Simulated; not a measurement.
# Run report: Ge, geometry relaxation (part 1 of 2)

The run: geometry relaxation of Ge (I4₁/amd, 2 atoms in the cell). Method and program: DFT, LDA, PAW with the program's default frozen-core files, scalar-relativistic, no spin polarisation.

The structure was built on a prototype by a generator; it need not be a known phase. Its volume is 0.61 times that of the source entry. It belongs to a series of runs on one base structure; here: beta_tin relaxed under pressure, PAW files. Figures and captions count atoms from 1; the log counts them from 0 in places.

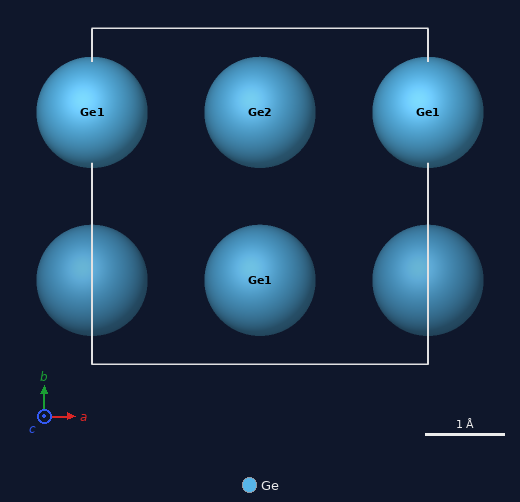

*The structure as given in the input (spheres-only view of the cell 2 times as large as that of the calculation, set on its symmetry axes, along the c axis; atoms are numbered from 1 in the order of the input). An atom can appear more than once, as a periodic image.*

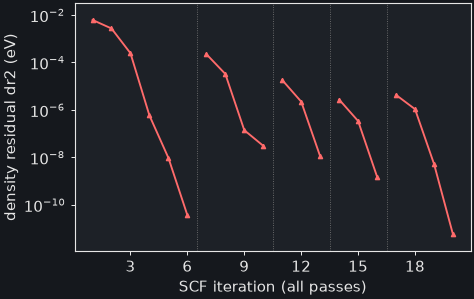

*Convergence of the self-consistent field: density residual dr2 against the SCF iteration. The dotted lines part the SCF passes of the relaxation: geometry steps, rejected trials and re-solves on a re-selected basis.*

The 5 passes take 3 to 6 iterations each, 20 in all.

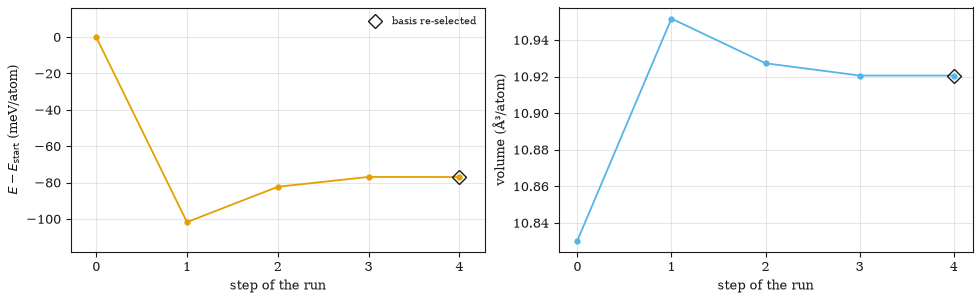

*Progress of the relaxation, step by step (the first geometry is step 0 here and step 1 in the log).*

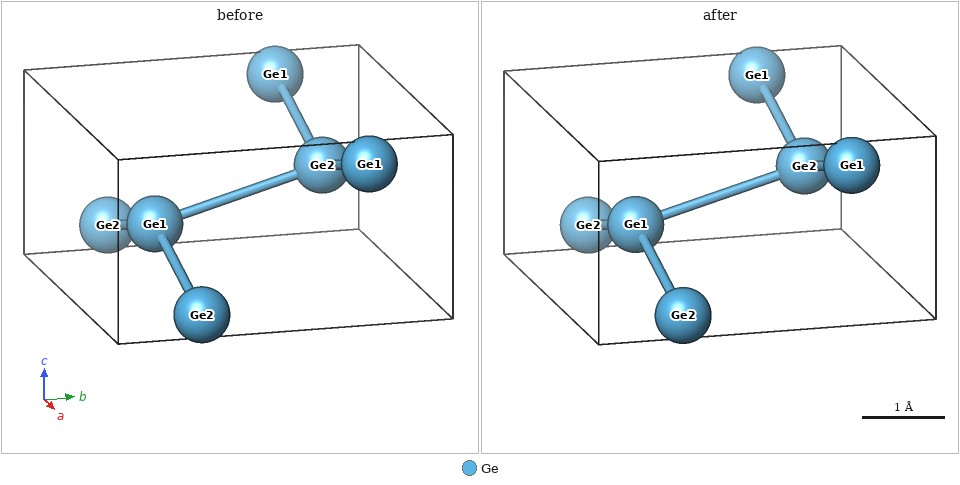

*Before (left) and after (right) the relaxation, at one scale (ball-and-stick view of the cell 2 times as large as that of the calculation, set on its symmetry axes, seen slightly off an axis).*

After 3 geometry steps the energy has fallen by 76.9 meV per atom. All forces vanish by symmetry, so only the cell relaxes. Pressure: 134.88 GPa at the start and 130.01 GPa at the end. The atoms keep their places relative to the cell (all moves are under 0.005 Å). Cell: a = b 4.287 → 4.317 Å (+0.7 %), c 2.358 → 2.344 Å (−0.6 %). Volume +0.8 %. Among the contacts that change: Ge1–Ge2 2.223 → 2.236 Å, Ge1–Ge1 2.358 → 2.344 Å. The space group stays I4_1/amd (No. 141). A last SCF at the same geometry on a re-selected plane-wave basis shifts the energy by −0.1 meV per atom. (Atoms are counted from 1 in the order of the input.)

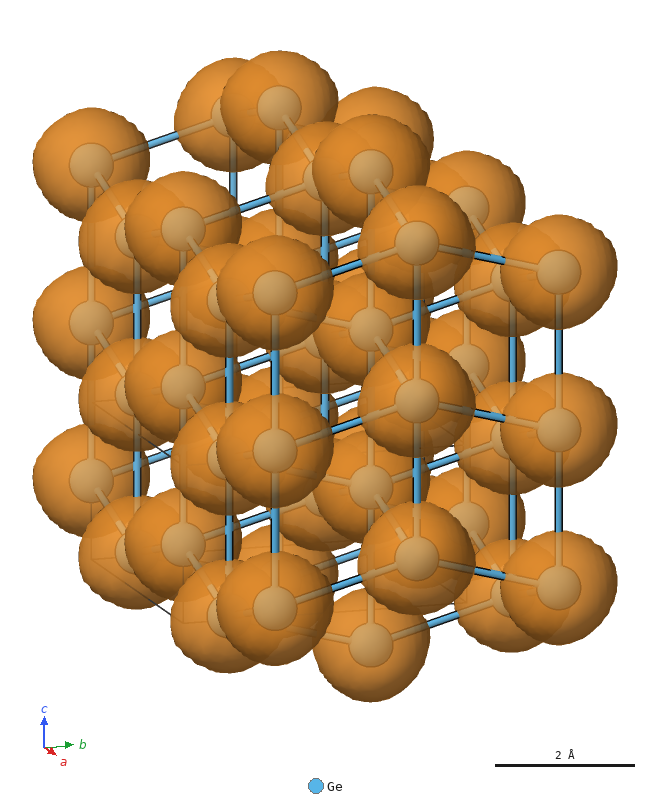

*Isosurface of the valence pseudo-density at 0.8 e/Å³ (orange), seen slightly off an axis. Sticks mark near contacts. The outline is the cell set on symmetry axes.*

At this value the density breaks into separate islands; it holds about 75 % of the electrons treated as valence (semicore included). It is pinched off along the Ge–Ge (2.24 Å) and Ge–Ge (2.34 Å) contacts. On the grid the lowest density along these lines, outside the cores, is 0.67 e/Å³ (Ge–Ge, 2.24 Å) and 0.54 e/Å³ (Ge–Ge, 2.34 Å). The plotted fields are those of the smooth pseudo-waves, so they aren't physical inside the PAW spheres.

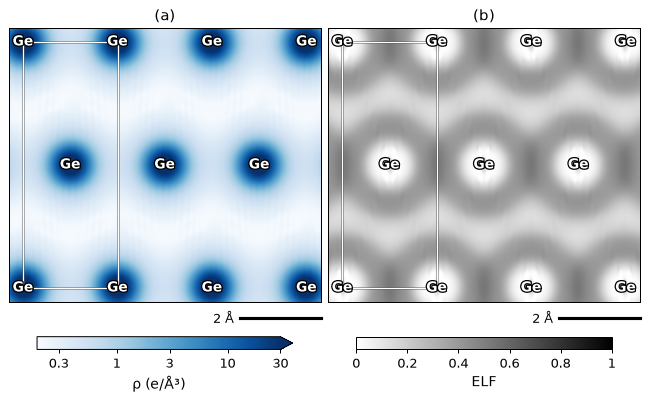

*(a) valence charge density (pseudo); (b) ELF on the (110) plane of the conventional cell.*

The section cuts through Ge sites. Away from the nuclei the density in this plane falls to 0.19 e/Å³ at its lowest.

The input that produced these results follows, with the program's output.

Input
```yaml
crystal:
  lattice:
    - [-2.143299768, 2.143299768, 1.1788148724]
    - [2.143299768, -2.143299768, 1.1788148724]
    - [2.143299768, 2.143299768, -1.1788148724]
  atoms:
    - { symbol: Ge, position: [-0.375, -0.125, -0.25] }
    - { symbol: Ge, position: [0.375, 0.125, 0.25] }
kpoints:
  mp_grid: { grid: [18, 18, 18] }
scf:
  occupations: { method: fermi_dirac, width: 0.08 }
hamiltonian:
  xc: lda
  pseudopotentials: { kind: paw }
output:
  forces: true
  stress: true
  eigenvalues: true
  write_density: true
  write_potential: true
  elf: true
  volumetric_format: npy
relax:
  f_tol: 0.005
  max_steps: 40
  cell: { p_target: 130.0, stress_tol: 0.065 }
```

Launched with:
```bash
dft run input.yaml --threads 1 --pin off --max-ram 3584MiB --backend cpu --events-out ev --progress --plain --runs-dir out
```

The program's output
```
Engine: dft, aarch64-unknown-linux-gnu
Pseudopotentials: kind: paw
Pseudopotential: Ge, paw, valence charge 14, recommended cutoff 420 eV (normal), Ge.paw
Functional definition: SPW92
  exchange = slater_x
  correlation = pw_c
Crystal: 2 atoms, lattice volume = 21.661 Å³
Basis set: ecut = 420 eV, 419 PW (Γ)
Bands: 18, of which v1, the nominal top of the filled ones, is band 14 counted from 1 (13 counted from 0)
Symmetry: 16 space group operations
Space group: I41/amd (ITA 141), of the structure as read, at distance tolerance 2.8e-5 Å
k-points: 480 of 5832
Non-local potential: Ge, projectors of the file, l = 0: 2, l = 1: 2, l = 2: 3, l = 3: 1
PAW form: soft (Blöchl's): semilocal exchange-correlation on the pseudo side does not see the compensation charge
PAW frozen core: Ge, regenerated for the run's functional, and the local potential with it (the file was generated under x = pbe(κ = 0.804, μ = 0.2195149727645171), c = pbe(β = 0.06672455060314922))
PAW one-centre angular grid: Ge, 590 points (default); XC on 64 Gauss nodes
Initial density: superposition of atomic densities (neutral atoms: chi_scale 0, normalization atom), corrected by the library's trained network
Initial wavefunctions: pseudopotential atomic-orbital guess
Functional: x = slater, c = lda
SCF iter   1: F=—  HF=-8427.373383 eV  |F-HF|=—  |Δ(HF+E_count)|=         —  Δρ=8.20e-3  dr2=6.17e-3  ethr=1.77e-3  ⟨swp⟩=4.3  Hψ=35840  notcnv=0
preconditioner: auto → none  [metal: Δε(μ)=0.028 eV  Ē_g=27.040 eV  σ=0.080 eV  W_gap=0.09  n_scr=4 (ndim 8)  ℏωp=42.2 eV  f_vac=0.000  D(μ)=0.51/eV (n_scr^D=0)  sad-step TF]
SCF iter   2: F=—  HF=-8427.369519 eV  |F-HF|=—  |Δ(HF+E_count)|=   3.86e-3  Δρ=4.22e-3  dr2=2.69e-3  ethr=2.20e-5  ⟨swp⟩=2.0  Hψ=18849  notcnv=0
SCF iter   3: F=—  HF=-8427.368686 eV  |F-HF|=—  |Δ(HF+E_count)|=   8.33e-4  Δρ=1.55e-3  dr2=2.44e-4  ethr=9.61e-6  ⟨swp⟩=2.2  Hψ=11759  notcnv=0
SCF iter   4: F=—  HF=-8427.368593 eV  |F-HF|=—  |Δ(HF+E_count)|=   9.33e-5  Δρ=8.95e-5  dr2=5.80e-7  ethr=8.70e-7  ⟨swp⟩=2.6  Hψ=15087  notcnv=0
SCF iter   5: F=—  HF=-8427.368593 eV  |F-HF|=—  |Δ(HF+E_count)|=   2.40e-7  Δρ=1.09e-5  dr2=9.46e-9  ethr=2.07e-9  ⟨swp⟩=2.0  Hψ=14085  notcnv=0
SCF iter   6: F=-8427.368593 eV  HF=-8427.368593 eV  |F-HF|=3.27e-11  |Δ(HF+E_count)|=   1.00e-9  Δρ=9.22e-7  dr2=3.64e-11  ethr=3.38e-11  ⟨swp⟩=5.0  Hψ=46433  notcnv=0
SCF 1 converged in 6 iterations: F = -8427.368593 eV  dr2 = 3.64e-11
  greatest PAW one-centre occupation: 0.999 electrons in one spin orbital (limit 2), on the Ge atom at site 1 (counted from 0), in its partial waves of l = 2
relax step   1: F+E_penalty+E_count = -8427.36859291 eV  Δ(F+E_penalty+E_count) = +0.000e0 eV  max|allowed force component| = 6.939e-18 eV/Å  Δτ_max = 0.0000 Å  P = +134.883 GPa  Ω = 21.661 Å³  (6 SCF iters, dr2 threshold 1.00e-7 eV, accepted)
Crystal: 2 atoms, lattice volume = 21.903 Å³
Initial density: handed on by an earlier stage of this run
Initial wavefunctions: those handed on with the density
iter 1 solved again at ethr=7.96e-7 eV; its pass at ethr=3.10e-3 eV (dr2=2.23e-4 eV) is discarded
SCF iter   1: F=—  HF=-8427.572102 eV  |F-HF|=—  |Δ(HF+E_count)|=         —  Δρ=1.21e-3  dr2=2.24e-4  ethr=7.96e-7  ⟨swp⟩=2.0  Hψ=46969  notcnv=0
preconditioner: auto → none  [metal: Δε(μ)=0.021 eV  Ē_g=27.012 eV  σ=0.080 eV  W_gap=0.06  n_scr=4 (ndim 8)  ℏωp=42.0 eV  f_vac=0.000  D(μ)=0.52/eV (n_scr^D=4)]
SCF iter   2: F=—  HF=-8427.572025 eV  |F-HF|=—  |Δ(HF+E_count)|=   7.75e-5  Δρ=4.93e-4  dr2=3.26e-5  ethr=7.96e-7  ⟨swp⟩=1.1  Hψ=8677  notcnv=0
SCF iter   3: F=—  HF=-8427.572017 eV  |F-HF|=—  |Δ(HF+E_count)|=   7.84e-6  Δρ=4.55e-5  dr2=1.39e-7  ethr=7.14e-10  ⟨swp⟩=6.9  Hψ=62180  notcnv=0
SCF iter   4: F=-8427.572017 eV  HF=-8427.572017 eV  |F-HF|=7.66e-8  |Δ(HF+E_count)|=   3.15e-7  Δρ=1.72e-5  dr2=3.05e-8  ethr=4.96e-10  ⟨swp⟩=8.0  Hψ=58593  notcnv=0
SCF 2 converged in 4 iterations: F = -8427.572017 eV  dr2 = 3.05e-8
relax step   2: F+E_penalty+E_count = -8427.57201690 eV  Δ(F+E_penalty+E_count) = -2.034e-1 eV  max|allowed force component| = 6.939e-18 eV/Å  Δτ_max = 0.0000 Å  P = +128.436 GPa  Ω = 21.903 Å³  energy of the carried Pulay correction = -1.485e-4 eV  (4 SCF iters, dr2 threshold 2.00e-7 eV, accepted)
Crystal: 2 atoms, lattice volume = 21.855 Å³
Basis set: ecut = 420 eV, 427 PW (Γ)
iter 1 solved again at ethr=6.80e-8 eV; its pass at ethr=3.10e-3 eV (dr2=1.91e-5 eV) is discarded
SCF iter   1: F=—  HF=-8427.533171 eV  |F-HF|=—  |Δ(HF+E_count)|=         —  Δρ=3.09e-4  dr2=1.80e-5  ethr=6.80e-8  ⟨swp⟩=2.0  Hψ=45546  notcnv=0
preconditioner: auto → none  [metal: Δε(μ)=0.003 eV  Ē_g=27.022 eV  σ=0.080 eV  W_gap=0.01  n_scr=4 (ndim 8)  ℏωp=42.0 eV  f_vac=0.000  D(μ)=0.53/eV (n_scr^D=4)]
SCF iter   2: F=—  HF=-8427.533164 eV  |F-HF|=—  |Δ(HF+E_count)|=   6.84e-6  Δρ=1.14e-4  dr2=2.22e-6  ethr=6.42e-8  ⟨swp⟩=1.2  Hψ=8776  notcnv=0
SCF iter   3: F=-8427.533163 eV  HF=-8427.533163 eV  |F-HF|=4.24e-10  |Δ(HF+E_count)|=   8.60e-7  Δρ=1.16e-5  dr2=1.10e-8  ethr=7.14e-10  ⟨swp⟩=5.4  Hψ=49038  notcnv=0
SCF 3 converged in 3 iterations: F = -8427.533163 eV  dr2 = 1.10e-8
relax step   3: F+E_penalty+E_count = -8427.53316291 eV  Δ(F+E_penalty+E_count) = +3.885e-2 eV  max|allowed force component| = 1.388e-17 eV/Å  Δτ_max = 0.0000 Å  P = +129.668 GPa  Ω = 21.855 Å³  energy of the carried Pulay correction = -1.129e-4 eV  (3 SCF iters, dr2 threshold 2.00e-7 eV, accepted)
Crystal: 2 atoms, lattice volume = 21.841 Å³
iter 1 solved again at ethr=9.97e-9 eV; its pass at ethr=3.10e-3 eV (dr2=2.79e-6 eV) is discarded
```

Timing: the run behind this (2 atoms in its input) took 56 s on one thread of Arm Neoverse V1, with a peak memory of 0.45 GiB. The host was shared with other jobs. The program was a development build.
